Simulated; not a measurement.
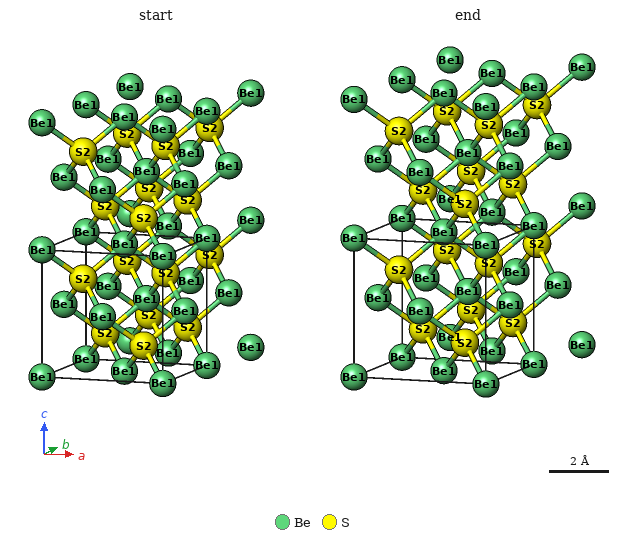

The structure of a crystal of BeS (built on the zincblende type) before (left) and after (right) a relaxation, at one scale.

The picture is a ball-and-stick view of the conventional cell (4 times the calculation's cell), repeated 1 × 2 × 2 with one cell outlined, seen slightly off an axis. Lengths and directions refer to the drawn axes.

The calculation used an electronic-structure code, DFT, PBEsol, plane waves, PAW. Settings: plane-wave cutoff 420 eV; k-point mesh 8 × 8 × 8; occupations fermi dirac; smearing width 0.03 eV; no spin polarisation; cell and atoms relaxed; force threshold 0.01 eV/Å; at most 120 steps.

### What changed between the two?

The atoms keep their places relative to the cell (all moves are under 0.005 Å). The volume changes by +30.1 %, with a = b = c 4.432 → 4.838 Å (+9.2 %). Some distances before and after: Be1–S2 1.919 → 2.095 Å. The space group stays F-43m (No. 216). Over 5 accepted moves (7 points after the start) the energy falls by 347 meV per atom. All forces vanish by symmetry, so only the cell relaxes. Pressure: 41.77 GPa at the start and 0.00 GPa at the end. The SCF was repeated twice at an unchanged geometry on a basis and grid sized afresh for the cell, which shifted the energy by 1.2 meV per atom at most.

Cost: the PBEsol relaxation behind this (2 atoms in its input) needed 2.8 s of wall time on 2 threads of Arm Neoverse V2, with a peak memory of 0.28 GiB. Command: `dft run input.yaml --threads 2 --pin off --max-ram 2211MiB --backend cpu --events-out ev --progress --plain --runs-dir out`. The host was shared with other jobs. The program was a development build.
